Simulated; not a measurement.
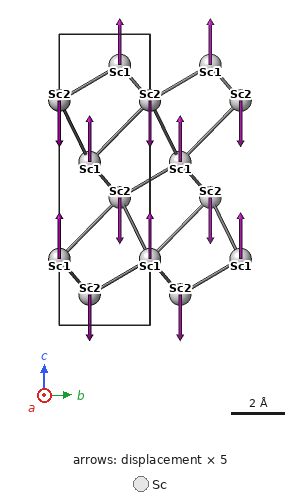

A relaxation of solid Sc (built on the grey arsenic (A7)_166 type) (coarse preliminary run). The starting structure is drawn; purple arrows show the displacements (the part carried along by the change of the cell is left out), magnified 5 times.

Style: ball-and-stick. Shown: the conventional cell (3 times the calculation's cell), repeated 1 × 2 × 1 with one cell outlined, along the a axis. Lengths and directions refer to the drawn axes.

Case: grey arsenic (A7) type (R-3m, No. 166).

These are results of DFT PBE, scalar-relativistic, plane waves, PAW, not measurements.

Input file:
```yaml
crystal:
  lattice:
    - [2.0115675134, 1.1613790454, 3.7302107806]
    - [-2.0115675134, 1.1613790454, 3.7302107806]
    - [0.0, -2.3227580907, 3.7302107806]
  atoms:
    - { symbol: Sc, position: [0.22754, 0.22754, 0.22754] }
    - { symbol: Sc, position: [0.77246, 0.77246, 0.77246] }
basis:
  ecutwfc: 420
kpoints:
  mp_grid: { grid: [6, 6, 6] }
hamiltonian:
  xc: pbe
scf:
  occupations: { method: gaussian, width: 0.1 }
  lower_state_search: "off"
output:
  forces: true
  stress: true
  eigenvalues: true
relax:
  adjacent_minimum: "off"
  f_tol: 0.04
  max_steps: 70
  cell: { stress_tol: 0.4 }
```

> What happened in the run?

The largest moves relative to the cell, 0.36 Å, are those of Sc1 and Sc2. Sc2 goes along −c. The volume changes by −5.6 %, with a = b 4.023 → 3.259 Å (−19.0 %), c 11.191 → 16.108 Å (+43.9 %). Among the contacts that change: Sc1–Sc1 4.023 → 3.259 Å, Sc1–Sc2 2.693 → 3.278 Å, Sc1–Sc2 (another image) 3.317 → 3.278 Å. Bond angles that change, for instance: Sc2–Sc1–Sc2 96.7° → 59.6°, Sc2–Sc1–Sc2 93.4° → 120.4°, Sc2–Sc1–Sc2 164.8° → 180.0°. The space group, which depends on the tolerance, stays R-3m (No. 166). After 12 accepted moves (14 points after the start) the energy has fallen by 1027 meV per atom. Largest force component: 2.3 eV/Å at the start, 0.00081 eV/Å at the end. The pressure goes from 0.25 to −0.02 GPa. The SCF was repeated twice at an unchanged geometry on a basis and grid sized afresh for the cell, which shifted the energy by 41.3 meV per atom at most.

Time and hardware: the PBE cell relaxation behind this (2 atoms in its input) took 12 s of wall time on one thread (processor not recorded). The program was a development build.
